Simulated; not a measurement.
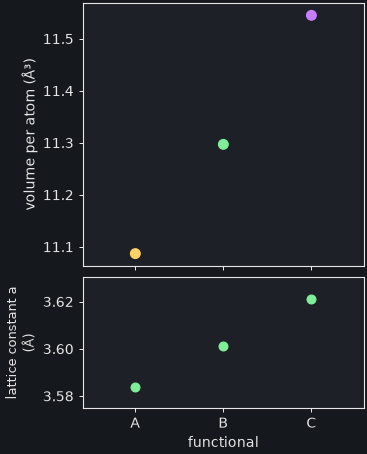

The plot gives the computed volume per atom by functional, with the lattice constant a below, for ZrO₂. The labels are replaced by letters. In alphabetical order the cases are: PBE; PBEsol; r2SCAN.

Computed with an electronic-structure code: relaxed lattice of one prototype by several density functionals, zero stress, symmetry kept, spin-unpolarised plane waves.

prototype tetragonal host; atoms in cell 6; periodic directions 3.

Q: Which letter stands for which functional?

A: A: PBEsol (11.1 Å³); B: r2SCAN (11.3 Å³); C: PBE (11.5 Å³).

Timing: 3 timed runs behind this (inputs of 6 atoms) took 11 to 18 s of wall time each, on 2 threads of AMD EPYC 7R13 (Zen 3). The machines were shared with other jobs. The program was a development build.
